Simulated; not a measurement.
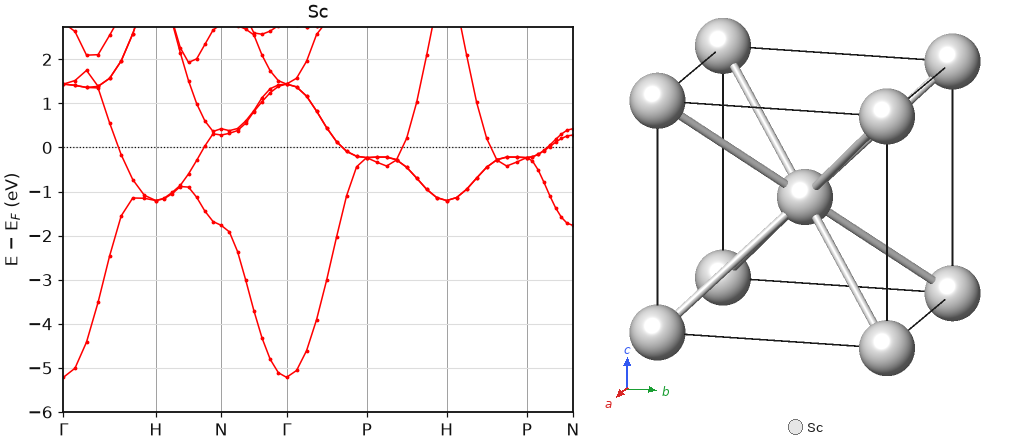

Band structure of Sc, space group Im-3m (No. 229), 1 atom in the cell, beside the structure. Computed with an electronic-structure code: DFT, PBE, PAW with the program's default frozen-core files, scalar-relativistic, no spin polarisation, 13×13×13 k mesh, 420 eV cutoff, Fermi-Dirac smearing of 0.05 eV. Energies are counted from the Fermi level. The path runs straight from each named point to the next.

A metal: 2 bands cross the Fermi level along this path. Bands cross the Fermi level on Γ–H, H–N, Γ–P, P–H, H–P and P–N, and not on N–Γ. At Γ the nearest levels lie 5.22 eV below and 1.44 eV above the Fermi level.

Cost: the run behind this took 7.8 s on one thread (processor not recorded). The program was a development build.
